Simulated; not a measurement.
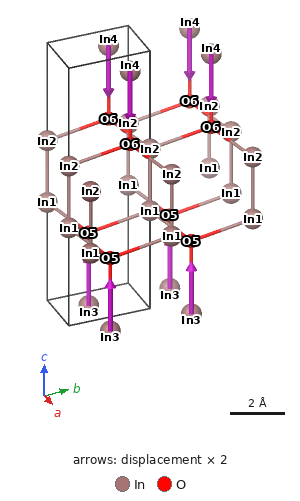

A relaxation of a crystal of In2O (a generated structure, set up in P-3m1) (coarse preliminary run). The starting structure is drawn; purple arrows show the displacements (the part carried along by the change of the cell is left out), magnified 2 times.

The picture is a ball-and-stick view of the cell of the calculation, repeated 2 × 2 × 1 with one cell outlined, seen slightly off an axis.

The calculation used an electronic-structure code, DFT PBEsol, scalar-relativistic, plane waves, PAW. Set-up: plane-wave cutoff 420 eV; k-point mesh 6 × 6 × 2; occupations gaussian; smearing width 0.1 eV; no spin polarisation; cell and atoms relaxed; force threshold 0.05 eV/Å; at most 80 steps.

Which element moves most?

Indium: up to 1.02 Å, against 0.05 Å for oxygen.

What did the optimiser do to the structure, and how much energy did it gain?

The largest moves relative to the cell, 1.02 Å, are those of In3 and In4. In4 goes along −c. Largest moves by element: In 1.02 Å, O 0.05 Å. The volume changes by −12.5 %, with a = b 4.021 → 3.381 Å (−15.9 %), c 9.849 → 12.179 Å (+23.7 %). Among the contacts that change: In3–In4 2.365 → 3.245 Å, In1–In2 2.364 → 2.923 Å, In3–O5 2.787 → 2.384 Å, In1–O5 2.433 → 2.170 Å. Bond angles that change, for instance: O6–In2–O6 111.4° → 102.4°, In2–O6–In2 111.4° → 102.4°, In1–In2–O6 107.4° → 115.9°. The space group stays P-3m1 (No. 164). Over 13 accepted moves (15 points after the start) the energy falls by 1002 meV per atom. The largest force component goes from 5.7 to 0.038 eV/Å. Pressure: 6.85 GPa at the start and 0.01 GPa at the end. The SCF was repeated twice at an unchanged geometry on a basis and grid sized afresh for the cell, which shifted the energy by 18.1 meV per atom at most. The run took 37 s on 2 threads of Arm Neoverse V2 (shared host), peak memory 0.43 GiB.

Limits of the set-up: layers or molecules are held without a dispersion correction, so any spacing between them is unreliable.
